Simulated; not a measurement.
W3Se

Input

```
crystal:
  lattice:
    - [4.0137538352, 0.0, 0.0]
    - [0.0, 4.0137538352, 0.0]
    - [0.0, 0.0, 4.0137538352]
  atoms:
    - { symbol: W, position: [0.0, 0.5, 0.5] }
    - { symbol: W, position: [0.5, 0.0, 0.5] }
    - { symbol: W, position: [0.5, 0.5, 0.0] }
    - { symbol: Se, position: [0.0, 0.0, 0.0] }
basis:
  ecutwfc: 500
kpoints:
  mp_grid: { grid: [12, 12, 12] }
hamiltonian:
  xc: r2scan
scf:
  occupations: { method: gaussian, width: 0.1 }
output:
  forces: true
  stress: true
  eigenvalues: true
  write_density: true
  write_potential: true
  elf: true
  volumetric_format: npy
relax:
  adjacent_minimum: "off"
  f_tol: 0.01
  max_steps: 80
  cell: { stress_tol: 0.05 }
```

Command:

```sh
dft run input.yaml --threads 1 --pin off --max-ram 2560MiB --backend cpu --events-out ev --progress --plain --runs-dir out
```

Below, planes, directions and counts refer to the conventional cell (a = 4.01 Å, b = 4.01 Å, c = 4.01 Å, α = 90.00°, β = 90.00°, γ = 90.00°).

The fields are those of the relaxed geometry.

Space group Pm-3m; started from the Cu3Au (L1_2)_221 prototype, which need not be the ambient phase.

Level of theory: DFT r2SCAN, scalar-relativistic, plane waves, PAW.

What will maps of the valence pseudo-density and electron localisation function show?

Answer. W–Se (2.84 Å): ρ is about 0.28 e/Å³ halfway; the ELF is about 0.25 at the midpoint.

Does the calculation give a band gap?

Answer. It has no gap at the Fermi level in this calculation; for some compounds with open d or f shells that is a failure of the functional, or of the magnetic order tried, and not a property.

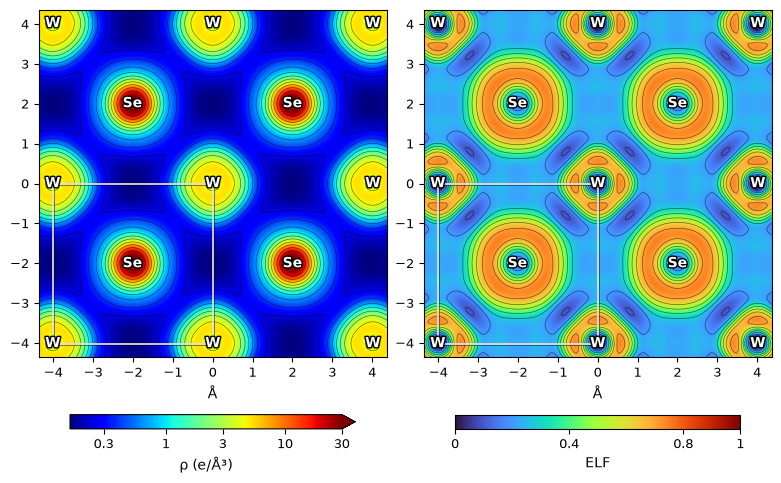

Computed valence pseudo-density and electron localisation function on the (001) plane of the conventional cell, in this order. 

Core electrons are frozen (PAW), and the valence fields are smoothed inside the atomic spheres.

Run time: the r2SCAN cell relaxation behind this (4 atoms in its input) took 42 s on one thread of Intel Xeon 6975P-C (Granite Rapids), with a peak memory of 0.64 GiB. The host was shared, so the time is rough. The program was a development build.
